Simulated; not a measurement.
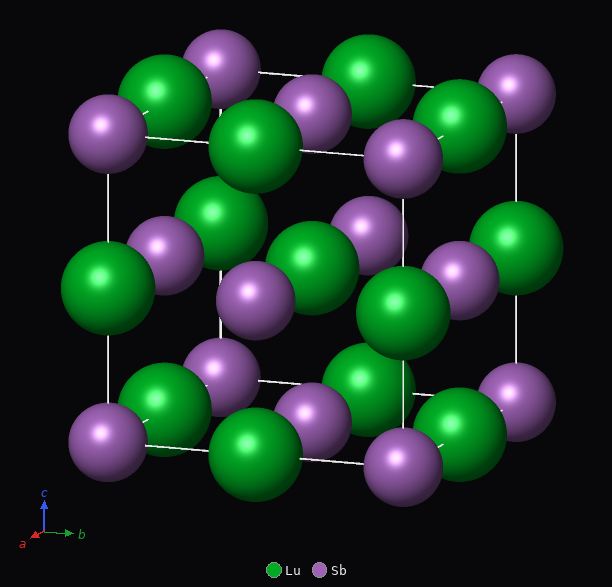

An orthographic spheres-only view of the structure, slightly off an axis. The lines enclose the conventional unit cell; boundary atoms appear with their images.

LuSb, rock salt (NaCl type), space group Fm-3m (No. 225), a = 6.090 Å, b = 6.090 Å, c = 6.090 Å, α = 90.00°, β = 90.00°, γ = 90.00°. The cell started as a structure type filled with these elements by a generator (whether the compound takes this form wasn't checked). Earlier steps of the study may have refined or changed the cell and positions. A calculation with the program used it as input.

This one geometry was computed with an electronic-structure code (DFT, plane waves, PAW) at five levels of theory: LDA, PBE, PBEsol, PBE with spin-orbit coupling and r2SCAN.

Which level gives the highest pressure at this volume, and what does that say about its equilibrium volume?

Answer. Highest: PBE (0.0 GPa), PBE with spin-orbit coupling (-0.2 GPa) and r2SCAN (-0.4 GPa), which points to the largest equilibrium volume. Lowest, with the smallest volume: LDA (-5.1 GPa). Levels within 0.5 GPa of each other can't be told apart.

How does the band gap change with the level of theory?

Answer. All levels give a metal.

Collect the results in a table.

Answer.
| level | cutoff (eV) | k-mesh of the run's cell | gap (eV) | pressure (GPa) |
| --- | --- | --- | --- | --- |
| LDA | 420 | 10×10×10 | metal | -5.1 |
| PBE | 420 | 10×10×10 | metal | 0.0 |
| PBEsol | 420 | 10×10×10 | metal | -3.0 |
| PBE with spin-orbit coupling | 420 | 10×10×10 | metal | -0.2 |
| r2SCAN | 500 | 10×10×10 | metal | -0.4 |

Gaps are taken on the k-mesh, the band path or extra points of each run.

Wall-clock times with 2 atoms in the input: PBEsol single point, 4.5 s; LDA single point, 4.9 s; r2SCAN single point, 14 s; PBE single point, 22 s; PBE single point with spin-orbit coupling, 40 s. They ran on 2 threads of Arm Neoverse N1. Launch command: `dft run input.yaml --threads 2 --pin off --max-ram 2662MiB --backend cpu --events-out ev --progress --plain --runs-dir out`. The times give a sense of scale, and aren't a controlled comparison. The hosts were shared with other jobs. The program was a development build.
